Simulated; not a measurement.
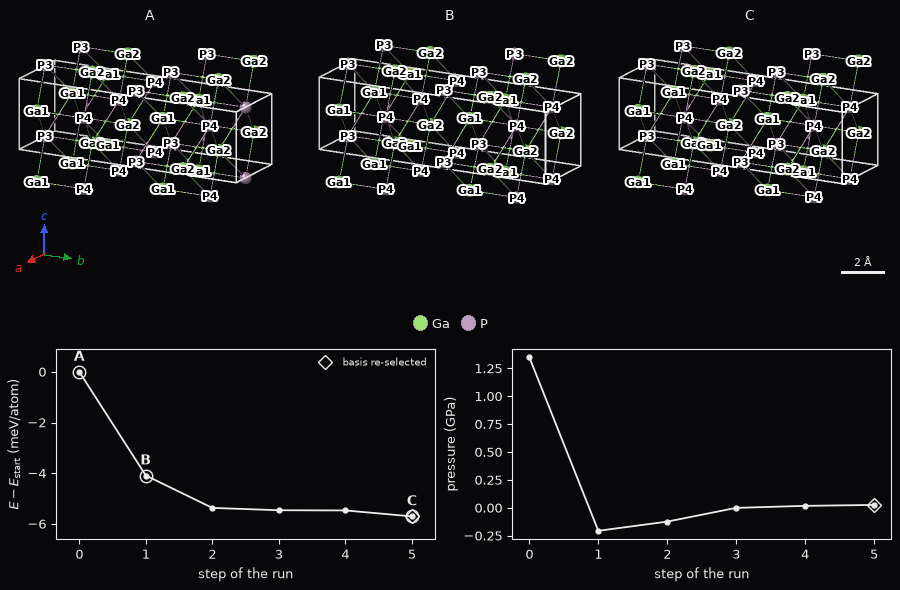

Frames of a relaxation of crystalline GaP (built on the TlCl-63 type type), marked on the history of the run. A ball-and-stick model of the conventional cell (2 times the calculation's cell), seen from a free direction. Lengths and directions refer to the drawn axes.

All numbers below come from DFT, r2SCAN+rVV10, plane waves, PAW. Set-up: plane-wave cutoff 500 eV; k-point mesh 8 × 8 × 8; occupations fermi dirac; smearing width 0.03 eV; no spin polarisation; cell and atoms relaxed; force threshold 0.01 eV/Å; at most 120 steps.

> Describe the path.

The largest moves relative to the cell, 0.069 Å, are those of P3 and P4. P4 goes along −b. Largest moves by element: P 0.069 Å, Ga 0.028 Å. The drawn cell changes as follows: a 3.482 → 3.489 Å (+0.2 %), b 11.595 → 11.924 Å (+2.8 %), c 3.458 → 3.501 Å (+1.2 %); the volume changes by +4.3 %. Among the contacts that change: Ga1–P4 2.518 → 2.492 Å, Ga1–P3 2.504 → 2.516 Å. The space group stays Cmcm (No. 63). The energy falls by 5.7 meV per atom in 4 accepted moves (5 points after the start). The largest force component goes from 0.17 to 0.0027 eV/Å. The pressure goes from 1.35 to 0.03 GPa. At 1 point the geometry stayed and the basis and grid were re-selected for the new cell (energy shift of 0.2 meV per atom at most each time). Cost: 71 s on 2 threads of AMD EPYC 7R13 Processor (Zen 3) (shared host), peak memory 1.1 GiB. Energy changes below include the shifts from bases selected anew. From step 0 to 1: P atoms move most (0.10 Å), volume +5.8 %, energy −4.1 meV per atom. From step 1 to 5: P atoms move most (0.03 Å), volume −1.4 %, energy −1.6 meV per atom.
